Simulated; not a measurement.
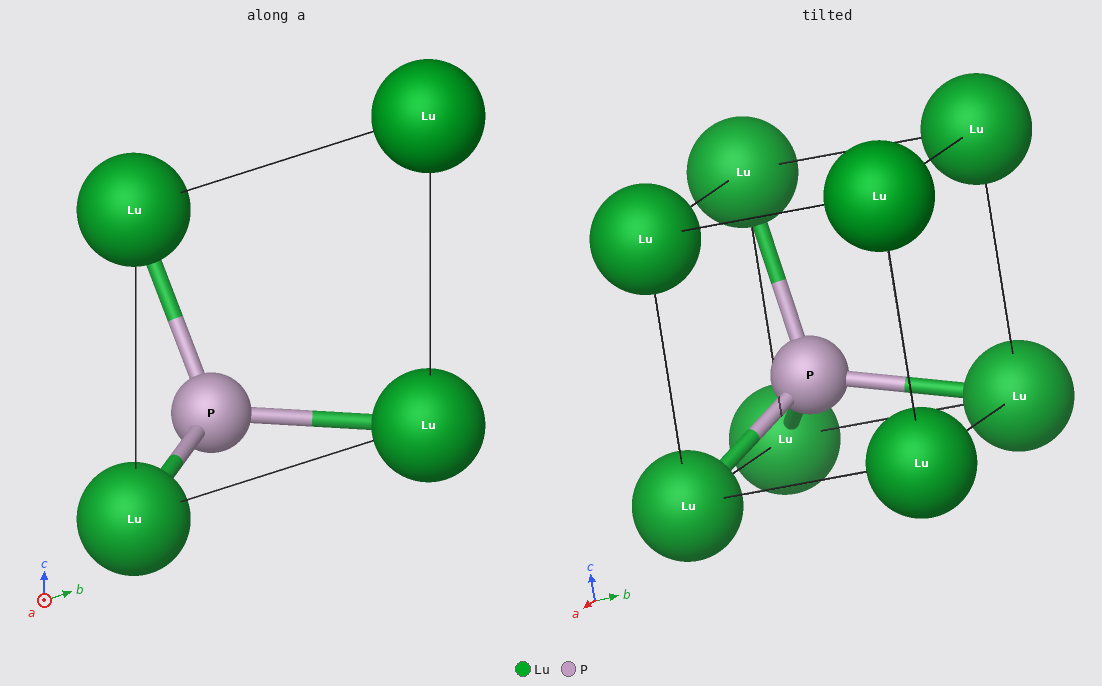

Ball-and-stick representation of a periodic structure, projected along the a axis and slightly off an axis. One simulation cell is outlined, and atoms on its boundary appear in each equivalent place.

Input used:
```yaml
crystal:
  lattice:
    - [-0.1934282039, 3.0017524136, 3.0017524136]
    - [3.0017524136, -0.1934282039, 3.0017524136]
    - [3.0017524136, 3.0017524136, -0.1934282039]
  atoms:
    - { symbol: Lu, position: [-0.006843299, -0.006843299, -0.006843299] }
    - { symbol: P, position: [0.256843299, 0.256843299, 0.256843299] }
kpoints:
  mp_grid: { grid: [8, 8, 8] }
  band_path:
    path:
      - [0.0, 0.0, 0.0]
      - [-0.5, -0.5, 0.0]
      - [-0.375, -0.375, 0.25]
      - [-0.375, 0.0, 0.375]
      - [0.0, 0.0, 0.5]
      - [-0.5, -0.25, 0.25]
    npoints: 1
hamiltonian:
  xc: pbe
scf:
  occupations: { method: fermi_dirac, width: 0.02 }
  n_extra_bands: 4
output:
  forces: true
  stress: true
  eigenvalues: true
```
Run as:
```sh
dft run input.yaml --threads 4 --pin off --max-ram 3686MiB --backend cpu --events-out ev --progress --plain --runs-dir out
```

Theory: DFT, PBE, plane waves, PAW. Numerical settings: plane waves up to 420 eV, 8×8×8 k-mesh, Fermi-Dirac smearing of 0.02 eV, no spin polarisation.

What is the electronic character?

A semiconductor at this level, with a gap of 1.59 eV, direct.

How far is the cell from zero pressure?

The computed pressure is -1.3 GPa (stretched: it would shrink).

The model was built from a structure type filled with these elements by a generator (whether the compound takes this form wasn't checked). The cell was then strained or its atoms displaced on purpose. A calculation with the program used it as input.

Run time: the PBE single point behind this (2 atoms in its input) took 3.5 s of wall time on 4 threads (processor not recorded). The program was a development build.
